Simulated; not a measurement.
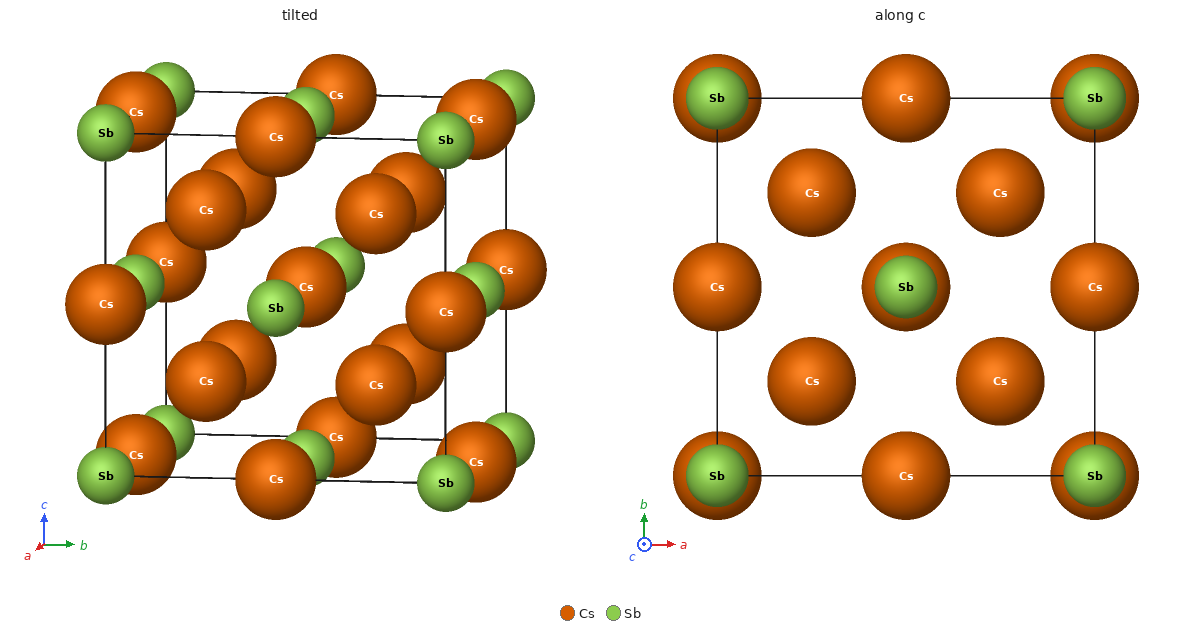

Spheres-only drawing of the structure, looking slightly off an axis and along the c axis. The frame is the conventional unit cell; atoms at its boundary are shown with their periodic copies.

Cs$_{3}$Sb, D0₃ (BiF₃ or Fe₃Al type), space group Fm-3m (No. 225), a = 9.215 Å, b = 9.215 Å, c = 9.215 Å, α = 90.00°, β = 90.00°, γ = 90.00°. The model was built from a structure type filled with these elements by a generator (whether the compound takes this form wasn't checked). Earlier steps of the study may have refined or changed the cell and positions. It was run through an electronic-structure code as a DFT input.

This one geometry was computed with an electronic-structure code (DFT, plane waves, PAW) at three levels of theory: PBE, r2SCAN and HSE06. It was relaxed beforehand with r2SCAN.

> How does the band gap change with the level of theory?

PBE: a gap of 0.75 eV, indirect; r2SCAN: a gap of 1.28 eV, indirect; HSE06: a gap of 1.32 eV, indirect.

> Collect the results in a table.

| level | cutoff (eV) | k-mesh of the run's cell | gap (eV) | pressure (GPa) |
| --- | --- | --- | --- | --- |
| PBE | 420 | 6×6×6 | 0.75 | 0.4 |
| r2SCAN | 500 | 6×6×6 | 1.28 | 0.0 |
| HSE06 | 420 | 4×4×4 | 1.32 | 0.2 |

Gaps are taken on the k-mesh, the band path or extra points of each run.

Wall-clock times with 4 atoms in the input: PBE single point, 0.82 s; r2SCAN single point, 1.7 s; HSE06 single point, 47 s. They ran on 4 threads of AMD EPYC 9R45 (Zen 5). Launch command: `dft run input.yaml --threads 4 --pin off --max-ram 4608MiB --backend cpu --events-out ev --progress --plain --runs-dir out`. This isn't a like-for-like benchmark. The hosts were shared, so the times are rough. The program was a development build.
